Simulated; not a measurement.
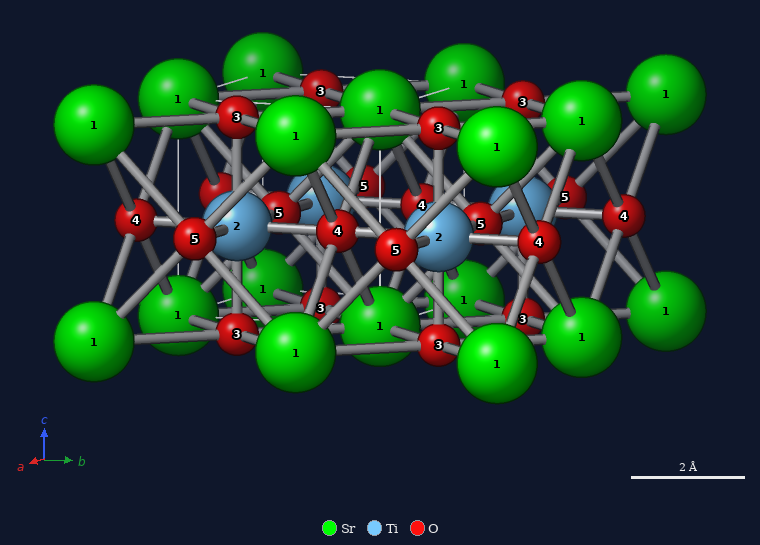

Fig. 1: The structure (ball-and-stick view of the cell of the calculation, repeated 2 × 2 × 1, seen slightly off an axis; atoms are numbered from 1 in the order of the input). An atom can appear more than once, as a periodic image.

**Band-structure calculation, with input and output: SrTiO3**

The run: band-structure calculation of SrTiO3 (Pm-3m, 5 atoms in the cell). Method and program: DFT, r2SCAN+rVV10, plane waves, PAW, no spin polarisation.

The structure was built on a prototype by a generator; it need not be a known phase. The geometry comes from this level: r2scan-rvv10. Figures and captions count atoms from 1; the log counts them from 0 in places.

**The program's output**
```
scf.n_extra_bands = 5 over 20 filled bands (N_el = 40.0): the run solves 25 bands
Engine: dft, aarch64-unknown-linux-gnu
Pseudopotentials: kind: paw
Pseudopotential: Sr, paw, valence charge 10, recommended cutoff 500 eV (meta_gga), Sr.paw
Pseudopotential: Ti, paw, valence charge 12, recommended cutoff 500 eV (meta_gga), Ti.paw
Pseudopotential: O, paw, valence charge 6, recommended cutoff 500 eV (meta_gga), O.paw
Functional definition: r2SCAN+rVV10
  parameter k0 = 0.174
  parameter k1 = 0.065
  parameter a1 = 4.9479
  exchange = r2scan_x(k0 = k0, k1 = k1, a1 = a1)
  correlation = r2scan_c + rvv10(11.95, 0.0093)
Crystal: 5 atoms, lattice volume = 59.182 Å³
Basis set: ecut = 500 eV, 1503 PW (Γ), exchange–correlation on 128×128×128 points (64 copies of the dense FFT grid, shifted against one another)
Bands: 25, of which v1, the nominal top of the filled ones, is band 20 counted from 1 (19 counted from 0)
Symmetry: 48 space group operations
Space group: Pm-3m (ITA 221), of the structure as read, at distance tolerance 3.9e-5 Å
k-points: 35 of 512
Non-local potential: Sr, projectors of the file, l = 0: 3, l = 1: 2, l = 2: 2
Non-local potential: Ti, projectors of the file, l = 0: 3, l = 1: 2, l = 2: 3, l = 3: 1
Non-local potential: O, projectors of the file, l = 0: 2, l = 1: 2, l = 2: 1
PAW form: soft (Blöchl's): semilocal exchange-correlation on the pseudo side does not see the compensation charge
rVV10 density: all electrons in the spheres
PAW frozen core: Sr, regenerated for the run's functional (the file was generated under x = pbe(κ = 0.804, μ = 0.2195149727645171), c = pbe(β = 0.06672455060314922))
PAW frozen core: Ti, regenerated for the run's functional (the file was generated under x = pbe(κ = 0.804, μ = 0.2195149727645171), c = pbe(β = 0.06672455060314922))
PAW frozen core: O, regenerated for the run's functional (the file was generated under x = pbe(κ = 0.804, μ = 0.2195149727645171), c = pbe(β = 0.06672455060314922))
PAW one-centre angular grid: Sr, 302 points (default); XC on 160 Gauss nodes
PAW one-centre angular grid: Ti, 590 points (default); XC on 160 Gauss nodes
PAW one-centre angular grid: O, 302 points (default); XC on 160 Gauss nodes
Initial density: superposition of atomic densities (neutral atoms: chi_scale 0, normalization atom), corrected by the library's trained network
Initial wavefunctions: pseudopotential atomic-orbital guess
Functional: x = r2scan, c = r2scan + rvv10(b = 11.95, C = 0.0093); τ floored in thin density (d = 2e-4 eV/Å³)
SCF iter   1: F=—  HF=-7771.712006 eV  |F-HF|=—  |Δ(HF+E_count)|=         —  Δρ=1.88e-2  dr2=2.59e-1  dr2_τ=2.41e-1  ethr=1.77e-3  ⟨swp⟩=7.4  Hψ=4723  notcnv=0
preconditioner: auto → Resta (q_TF=auto, 2.556 Å⁻¹)  ε∞=4.9  [insulator: Δε(μ)=2.734 eV  Ē_g=13.420 eV  σ=0.030 eV  W_gap=1.00  n_scr=18 (ndim 8)  ℏωp=26.4 eV  f_vac=0.000  D(μ)=0.00/eV (n_scr^D=0)  ε∞_Penn≈4.9]
SCF iter   2: F=—  HF=-7771.824846 eV  |F-HF|=—  |Δ(HF+E_count)|=   1.13e-1  Δρ=8.33e-3  dr2=1.69e-2  dr2_τ=1.12e-2  ethr=6.47e-4  ⟨swp⟩=2.9  Hψ=2025  notcnv=0  defer=35
SCF iter   3: F=—  HF=-7771.823217 eV  |F-HF|=—  |Δ(HF+E_count)|=   1.63e-3  Δρ=3.25e-3  dr2=3.38e-3  dr2_τ=3.44e-4  ethr=4.23e-5  ⟨swp⟩=2.0  Hψ=1478  notcnv=0  defer=35
SCF iter   4: F=—  HF=-7771.822987 eV  |F-HF|=—  |Δ(HF+E_count)|=   2.30e-4  Δρ=1.14e-3  dr2=3.49e-4  dr2_τ=8.64e-5  ethr=8.45e-6  ⟨swp⟩=2.1  Hψ=1285  notcnv=0  defer=35
SCF iter   5: F=—  HF=-7771.822970 eV  |F-HF|=—  |Δ(HF+E_count)|=   1.67e-5  Δρ=1.96e-4  dr2=1.35e-5  dr2_τ=1.68e-6  ethr=8.72e-7  ⟨swp⟩=2.9  Hψ=1519  notcnv=0  defer=35
SCF iter   6: F=—  HF=-7771.822976 eV  |F-HF|=—  |Δ(HF+E_count)|=   5.62e-6  Δρ=3.76e-5  dr2=8.50e-7  dr2_τ=2.14e-7  ethr=3.37e-8  ⟨swp⟩=2.1  Hψ=1299  notcnv=0  defer=35
SCF iter   7: F=-7771.822976 eV  HF=-7771.822976 eV  |F-HF|=1.43e-9  |Δ(HF+E_count)|=   3.76e-9  Δρ=8.13e-6  dr2=3.23e-8  dr2_τ=5.31e-9  ethr=2.50e-10  ⟨swp⟩=10.9  Hψ=4361  notcnv=0
SCF 1 converged in 7 iterations: F = -7771.822976 eV  dr2 = 3.23e-8
  greatest PAW one-centre occupation: 1.000 electrons in one spin orbital (limit 2), on the Ti atom at site 1 (counted from 0), in its partial waves of l = 1
```

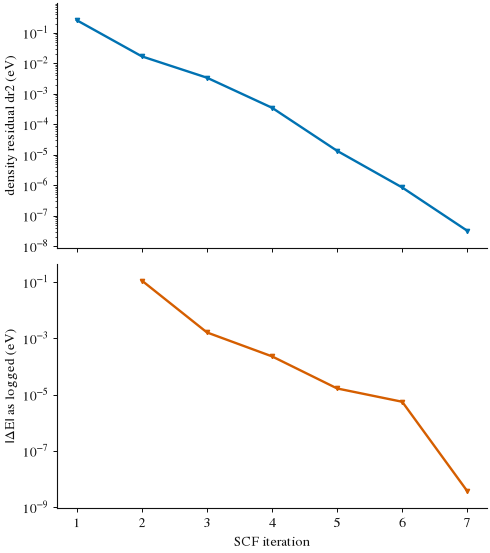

Fig. 2: Convergence of the self-consistent field: density residual dr2 and size of the energy change against the SCF iteration. The residual falls at every step.

```
NSCF: frozen V_eff on 4 k-points
SCF converged after 7 iterations
Free energy (F): -7771.822976 eV
Harris-Foulkes:  -7771.822976 eV  (|F-HF|=1.43e-9)
Internal energy: -7771.822976 eV  (E = F + TS)
E sigma→0 (E₀):  -7771.822976 eV
Fermi energy:    10.876691 eV
--- Per-component energies (eV) ---
  E_band       = -238.085189
  E_kinetic    = 1051.937231
  E_local      = -2372.242125  (includes V_loc(G=0)·N_el)
  E_nonlocal   = 344.224956
  E_hartree    = 830.105566
  E_xc         = -478.807217
  E_vxc        = -633.702621  (∫ρ·V_xc dr)
  E_paw        = -4249.302385  (= ΣΔE_a)
  E_vpaw       = -327.578516  (= ΣTr[D̂ρ^β])
  E_aug_tail   = 0.002421  (compensation charges beyond the density's cutoff)
  E_vtau       = 39.060146  (kinetic-family band-sum trace: ∫τ·v_τ [+ j·A + Jᵃ·Aᵃ] dr)
  E_ewald      = -2897.246105
  E_core_change = -0.495316  (= ΣΔE_core)
  E_smearing   = -0.000000  (= −TS)
  E_closure    = 0.000000  (closes the sum)
  Σ components = -7771.822976   (vs F -7771.822976, Δ=0.00e0)
--- Forces (eV/Å), atoms counted from 1 ---
  atom   1  Sr    -0.00000000     0.00000000    -0.00000000
  atom   2  Ti     0.00000000    -0.00000000    -0.00000000
  atom   3  O      0.00000000    -0.00000000    -0.00000000
  atom   4  O     -0.00000000    -0.00000000     0.00000000
  atom   5  O      0.00000000     0.00000000     0.00000000
  max |Σ_I F_I| component: 4.46e-29 eV/Å
--- Stress (GPa, compression-positive) ---
       -0.001487       0.000000      -0.000000
        0.000000      -0.001487       0.000000
        0.000000       0.000000      -0.001487
  P = ⅓ Tr σ = -0.0015 GPa (-0.015 kbar)
--- Band table (eV; the first three rows and the last of 35) ---
  k-point 0: bands = ["-48.9016", "-24.0917", "-24.0917", "-24.0917", "-23.9467", "-8.7153", "-7.7461", "-7.7461", "-5.3356", "-5.3356", "-5.3356", "6.8353", "6.8353", "6.8353", "8.5053", "8.5053", "8.5053", "9.3718", "9.3718", "9.3718", "12.0071", "12.0071", "12.0071", "14.4388", "14.4388"]
  k-point 1: bands = ["-48.9014", "-24.1153", "-24.0912", "-24.0912", "-23.9311", "-8.7093", "-7.7405", "-7.7371", "-5.3283", "-5.3283", "-5.2513", "6.6267", "6.8263", "6.8263", "8.3146", "8.3146", "8.3720", "8.8945", "9.2746", "9.2746", "12.0298", "12.3467", "12.3467", "14.4425", "14.9239"]
  k-point 2: bands = ["-48.9009", "-24.1622", "-24.0901", "-24.0901", "-23.9035", "-8.7426", "-7.7273", "-7.6422", "-5.3106", "-5.3106", "-5.0650", "6.0946", "6.8105", "6.8105", "7.8934", "7.8934", "8.0435", "8.0776", "9.1242", "9.1242", "12.0855", "13.0528", "13.0528", "14.4487", "15.8184"]
  k-point 34: bands = ["-48.8973", "-24.1654", "-24.1654", "-24.1654", "-23.8824", "-7.3551", "-7.3551", "-7.3551", "-5.6062", "-5.6062", "-5.6062", "4.9991", "5.4117", "5.4117", "5.9282", "5.9282", "5.9282", "9.7347", "9.7347", "9.7347", "14.6392", "14.6392", "14.6392", "17.4228", "17.4228"]
```

**File bands.tsv**
```
# k_distance	band_0	band_1	band_2	band_3	band_4	band_5	band_6	band_7	band_8	band_9	band_10	band_11	band_12	band_13	band_14	band_15	band_16	band_17	band_18	band_19	band_20	band_21	band_22	band_23	band_24
# fermi_ev = 10.876691
# lock_threshold_ev = 1e-6
# [0, 0, 0] at k_distance = 0.000000
# [0, 0.5, 0] at k_distance = 0.806159
# [0.5, 0.5, 0] at k_distance = 1.612318
# [0.5, 0.5, 0.5] at k_distance = 2.418477
# levels_relative_to = fermi_ev
# free_energy_ev = -7771.822976
# largest_residual_norms_ev = 6.671e-4 4.533e-4 5.153e-4 5.729e-4 2.397e-4 3.512e-4 6.588e-4 1.335e-3 4.262e-4 6.857e-4 1.111e-3 9.633e-4 8.027e-4 1.795e-3 5.887e-4 2.086e-3 2.512e-3 8.197e-4 1.086e-3 1.785e-3 1.555e-3 1.221e-3 2.228e-3 1.762e-3 2.406e-3
0.000000	-59.778317	-34.968341	-34.968341	-34.968341	-34.823394	-19.591975	-18.622757	-18.622757	-16.212287	-16.212287	-16.212287	-4.041369	-4.041369	-4.041369	-2.371344	-2.371344	-2.371344	-1.504852	-1.504852	-1.504852	1.130442	1.130442	1.130442	3.562075	3.562075
0.806159	-59.776876	-35.094519	-34.965171	-34.965171	-34.751411	-19.737148	-18.585072	-18.259444	-16.161959	-16.161959	-15.710228	-5.602246	-4.049285	-4.049285	-3.642705	-3.524388	-3.524388	-3.165275	-1.895265	-1.895265	1.290674	3.054050	3.054050	3.578010	5.906105
1.612318	-59.775452	-35.046043	-35.046043	-34.962142	-34.778128	-18.958159	-18.607671	-18.607671	-16.102160	-15.914800	-15.914800	-5.859899	-5.784846	-5.482758	-4.023529	-4.023529	-2.911719	-2.750014	-2.750014	-1.228358	3.063940	3.063940	3.546149	4.611979	7.496972
2.418477	-59.774037	-35.042099	-35.042099	-35.042099	-34.759093	-18.231798	-18.231798	-18.231798	-16.482861	-16.482861	-16.482861	-5.877591	-5.465002	-5.465002	-4.948444	-4.948444	-4.948444	-1.141997	-1.141997	-1.141997	3.762477	3.762477	3.762477	6.546082	6.546082
```

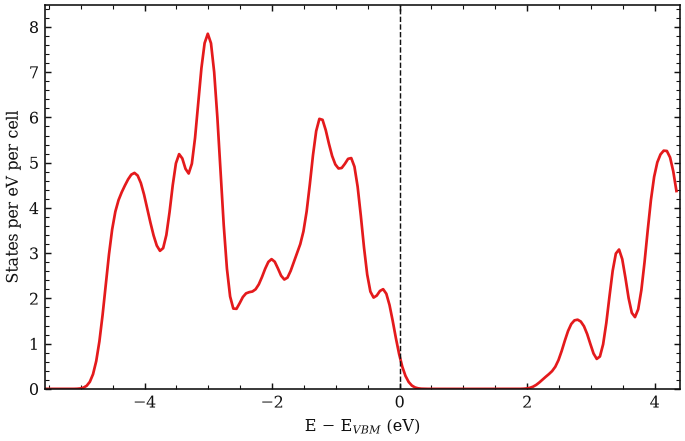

Fig. 3: Density of states (the curve is built from the levels of the k mesh with Gaussians 0.3 eV wide, which also blur the band edges), with energies from the valence-band top. There is a gap of 2.27 eV on the k-point mesh. Small ripples come from the finite k-point mesh.

This output came from the following input.

**The input**
```yaml
crystal:
  lattice:
    - [3.8969886712, 0.0, 0.0]
    - [0.0, 3.8969886712, 0.0]
    - [0.0, 0.0, 3.8969886712]
  atoms:
    - { symbol: Sr, position: [0.0, 0.0, 0.0] }
    - { symbol: Ti, position: [0.5, 0.5, 0.5] }
    - { symbol: O, position: [0.5, 0.5, 0.0] }
    - { symbol: O, position: [0.5, 0.0, 0.5] }
    - { symbol: O, position: [0.0, 0.5, 0.5] }
kpoints:
  mp_grid: { grid: [8, 8, 8] }
  band_path:
    path: [[0.0, 0.0, 0.0], [0.0, 0.5, 0.0], [0.5, 0.5, 0.0], [0.5, 0.5, 0.5]]
    npoints: 1
hamiltonian:
  xc: r2scan
  dispersion: rvv10
scf:
  occupations: { method: fermi_dirac, width: 0.03 }
  n_extra_bands: 5
output:
  forces: true
  stress: true
  eigenvalues: true
```

Run as:
```bash
dft run input.yaml --threads 2 --pin off --max-ram 2211MiB --backend cpu --events-out ev --progress --plain --runs-dir out
```

**Key numbers**

```csv
quantity,value
outcome,converged
space group (tolerance 0.01 Å),Pm-3m (221)
electrons treated,40
free energy,−7771.8230 eV
Fermi energy,10.877 eV
gap on the k-point mesh,2.27 eV
pressure,0.00 GPa
largest force (length of the vector),under 0.001 eV/Å
hardware,"2 threads of Arm Neoverse V2, 24 GiB of memory available, shared host"
wall time,5.8 s (CPU time 11 s)
peak memory,0.52 GiB
```
